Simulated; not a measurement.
Single-point calculation of ZrO2

- system: ZrO2 (Fm-3m, 3 atoms in the cell)
- method: DFT, PBE, plane waves, PAW

The structure was made by a generator, so it may or may not be a known phase.

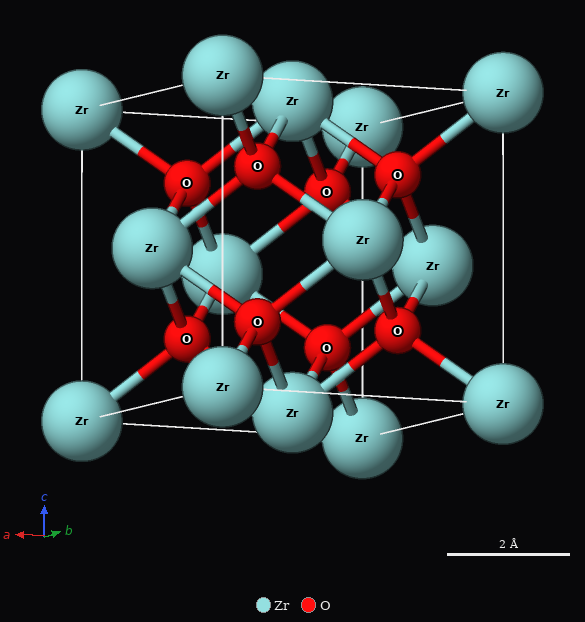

The structure (ball-and-stick view of the cell 4 times as large as that of the calculation, set on its symmetry axes, seen at an oblique angle). Near neighbours in the crystal (not all of them lie inside the picture): Zr has 8 O at 2.24 Å; O has 4 Zr at 2.24 Å.

### Input
```yaml
crystal:
  lattice:
    - [0.0, 2.5832914904, 2.5832914904]
    - [2.5832914904, 0.0, 2.5832914904]
    - [2.5832914904, 2.5832914904, 0.0]
  atoms:
    - { symbol: Zr, position: [0.0, 0.0, 0.0] }
    - { symbol: O, position: [0.25, 0.25, 0.25] }
    - { symbol: O, position: [0.75, 0.75, 0.75] }
basis:
  ecutwfc: 420
kpoints:
  mp_grid: { grid: [8, 8, 8] }
hamiltonian:
  xc: pbe
scf:
  occupations: { method: fermi_dirac, width: 0.3 }
  n_extra_bands: 0
  max_iter: 80
output:
  forces: true
  eigenvalues: true
  stress: true
```

Launched with:
```bash
dft run input.yaml --threads 1 --pin off --max-ram 2560MiB --backend cpu --events-out ev --progress --plain --runs-dir out
```

### What the program printed
```
Error: inconsistent input (scf.n_extra_bands, scf.occupations.method): n_bands = 12 leaves no empty band above the 12 bands per channel that the deck's 24 electrons occupy, and the occupations search for the Fermi level (a smearing at a finite width, or tetrahedra): a level found among occupied bands alone can fill a metal as an insulator; raise scf.n_extra_bands until at least 13 bands are solved (omitted, it auto-derives to 17) (see scf.n_extra_bands in the input reference)
```

### What the run reported

| quantity | value |
| --- | --- |
| outcome | refused by the program |
| space group (tolerance 0.01 Å) | Fm-3m (225) |
| hardware | 1 thread of Intel Xeon (Sapphire Rapids), 32 GiB of memory available, shared host |

### Diagnosis

A setting was made wrong on purpose: too few bands (`scf.n_extra_bands` and `scf.occupations`). Smearing needs empty bands above the Fermi level. The program refused the input: “inconsistent input (scf.n_extra_bands, scf.occupations.method): n_bands = 12 leaves no empty band above the 12 bands per channel that the deck's 24 electrons occupy, and the occupations search for the Fermi level (a smearing at a finite width, or tetrahedra): a level found among occupied bands alone can fill a metal as an insulator …”

Run time: the run behind this (3 atoms in its input) lasted 0.07 s of wall time on one thread of Intel Xeon Platinum 8488C (Sapphire Rapids). The machine was shared with other jobs. The program was a development build.
